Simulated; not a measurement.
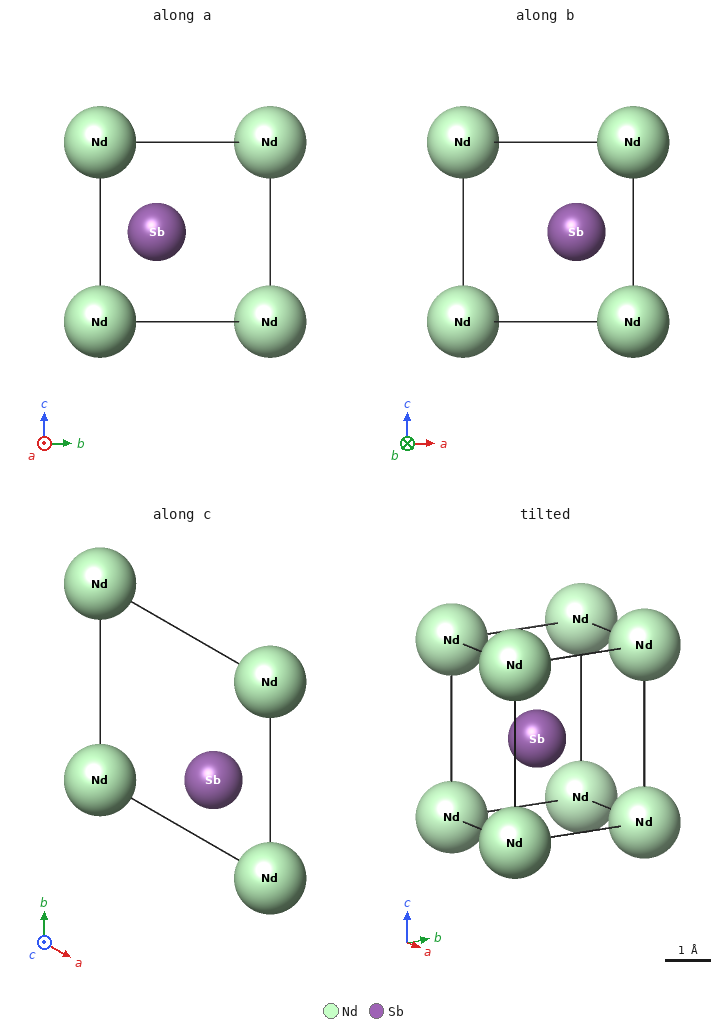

Drawn in the spheres-only manner and seen along the a axis, along the b axis, along the c axis and slightly off an axis. The outline marks the conventional unit cell.

Lattice parameters: a = 4.3967 Å, b = 4.3967 Å, c = 4.0128 Å, α = 90.000°, β = 90.000°, γ = 120.000°.

Question: Convert the drawing into a CIF in P1 with every atom of the cell.

Answer:
```cif
data_structure
_symmetry_space_group_name_H-M 'P 1'
_symmetry_Int_Tables_number 1
_cell_length_a 4.3967
_cell_length_b 4.3967
_cell_length_c 4.0128
_cell_angle_alpha 90.000
_cell_angle_beta 90.000
_cell_angle_gamma 120.000
_cell_volume 67.18
loop_
_atom_site_label
_atom_site_type_symbol
_atom_site_fract_x
_atom_site_fract_y
_atom_site_fract_z
_atom_site_occupancy
Nd1 Nd 0.0000 0.0000 0.0000 1
Sb1 Sb 0.6667 0.3333 0.5000 1
```

Origin of the cell: a structure type filled with these elements by a generator (whether the compound takes this form wasn't checked). It was relaxed at fixed volume with DFT PBE, scalar-relativistic, plane waves, PAW.

The PBE fixed-volume relaxation behind this (2 atoms in its input) needed 69 s (wall time) on 2 threads of Arm Neoverse V2, with a peak memory of 0.59 GiB. Command: `dft run input.yaml --threads 2 --pin off --max-ram 2662MiB --backend cpu --events-out ev --progress --plain --runs-dir out`. The host was shared, and the program was a development build.
